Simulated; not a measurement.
This input was run:

```
crystal:
  lattice:
    - [2.669080625, -3.0e-09, 0.0]
    - [-1.3345403099, 2.3114916275, 0.0]
    - [0.0, 0.0, 11.65865424]
  atoms:
    - { symbol: Al, position: [0.6666666667, 0.3333333333, 0.8332376731] }
    - { symbol: Al, position: [0.6666666667, 0.3333333333, 0.1667623269] }
    - { symbol: Ni, position: [0.3333333333, 0.6666666667, 0.6691435169], spin: 0.16 }
    - { symbol: Ni, position: [0.3333333333, 0.6666666667, 0.0] }
    - { symbol: Ni, position: [0.3333333333, 0.6666666667, 0.3308564831], spin: 0.16 }
    - { symbol: Ni, position: [0.6666666667, 0.3333333333, 0.5], spin: 0.59 }
basis:
  ecutwfc: 420
kpoints:
  mp_grid: { grid: [18, 18, 4] }
  band_path:
    path:
      - [[0.0, 0.0, 0.0], [0.5, 0.0, 0.0], [0.33333333, 0.33333333, 0.0], [0.0, 0.0, 0.0], [0.0, 0.0, 0.5], [0.5, 0.0, 0.5], [0.33333333, 0.33333333, 0.5], [0.0, 0.0, 0.5]]
      - [[0.5, 0.0, 0.5], [0.5, 0.0, 0.0]]
      - [[0.33333333, 0.33333333, 0.5], [0.33333333, 0.33333333, 0.0]]
    npoints: 14
hamiltonian:
  xc: pbe
scf:
  occupations: { method: gaussian, width: 0.1 }
  n_extra_bands: 15
output:
  forces: true
  stress: true
  eigenvalues: true
  populations: true
  dos: { projected: true, de: 0.02, nscf_kmesh: { grid: [22, 22, 5] } }
  bader: true
  write_density: true
  write_potential: true
  elf: true
  volumetric_format: npy
magnetization:
  spin_polarized: true
checkpoint:
  read: start.run
  write: ck
  compress: false
  write_wavefunctions: false
  write_every: 100000
```

Command:
```bash
dft run input.yaml --threads 1 --pin off --max-ram 2560MiB --backend cpu --events-out ev --progress --plain --runs-dir out
```

What will the band structure and density of states look like? The path is Γ–M–K–Γ–A–L–H–A|L–M|H–K.

A metal: bands cross the Fermi level along this path. The density of states at the Fermi level isn't well fixed here: it changes fast, and within 0.3 eV it runs from 2.8 to 10 per eV and cell. The two spin channels differ: the cell has a net moment of 0.8 μB, with spin up in the majority.

The structure is an invented one, so it need not be a known or stable phase.

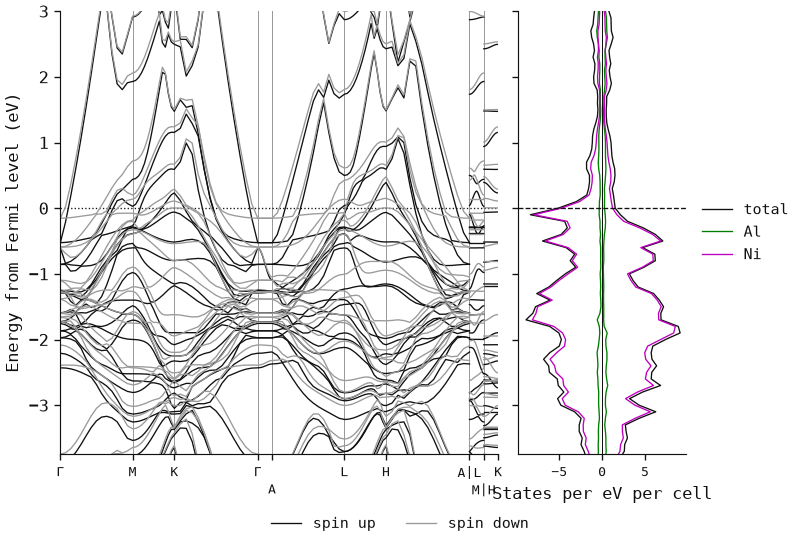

Band structure and density of states. Energies are counted from the Fermi level. The partial curves are projected on Löwdin-orthogonalised atomic shells. Spin-down states are drawn negative.

The run behind this (6 atoms in its input, 3 SCF iterations) needed 4.4 min of wall time on one thread of Intel Xeon Platinum 8259CL (Skylake/Cascade Lake), with a peak memory of 0.85 GiB. The host was shared with other jobs. The program was a development build.
